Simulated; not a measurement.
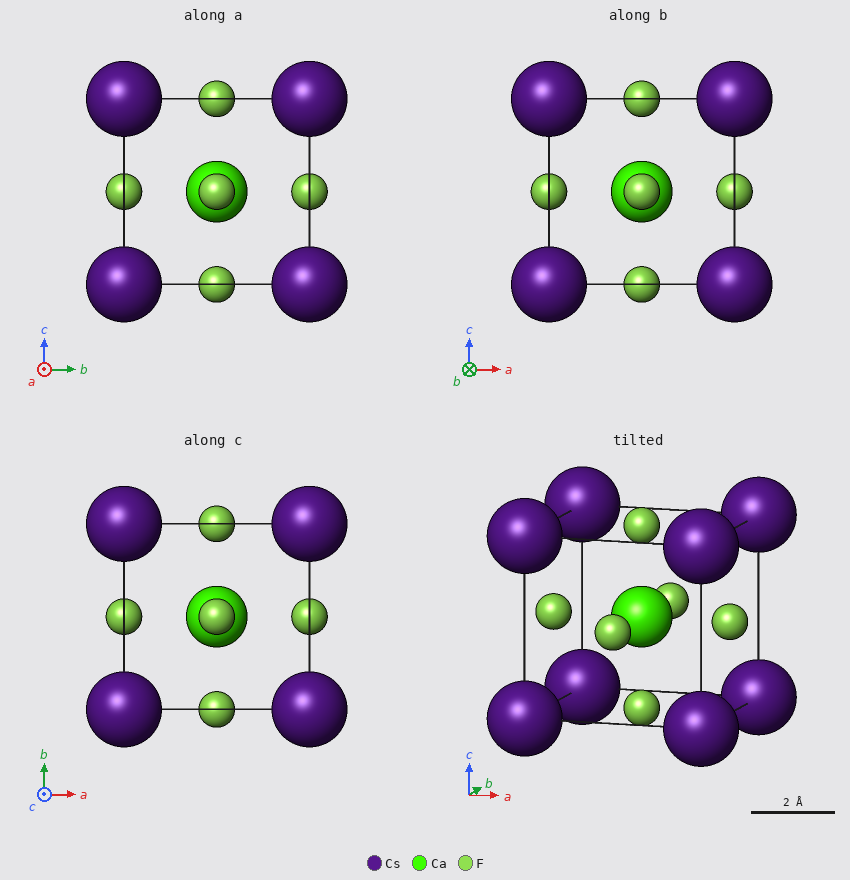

The image is a spheres-only drawing of a crystal, viewed along the a axis, along the b axis, along the c axis and slightly off an axis. One conventional unit cell is framed, with atoms on its boundary repeated.

Lattice parameters: a = 4.490 Å, b = 4.490 Å, c = 4.490 Å, α = 90.00°, β = 90.00°, γ = 90.00°. Put a along x and b in the xy plane.

Q: Turn the picture into a POSCAR file.

A:
```
Cs Ca F
1.0
     4.490    0.000    0.000
     0.000    4.490    0.000
     0.000    0.000    4.490
Cs Ca F
1 1 3
Direct
  0.0000 0.0000 0.0000
  0.5000 0.5000 0.5000
  0.5000 0.5000 0.0000
  0.5000 0.0000 0.5000
  0.0000 0.5000 0.5000
```

Origin of the cell: a structure type filled with these elements by a generator (whether the compound takes this form wasn't checked). Earlier steps of the study may have refined or changed the cell and positions. It went into a calculation with the program.

Time and hardware: the r2SCAN+rVV10 single point behind this (5 atoms in its input) needed 5.9 s (wall time) on 2 threads of AMD EPYC 7R13 (Zen 3), with a peak memory of 0.82 GiB. The host was shared with other jobs. The program was a development build.
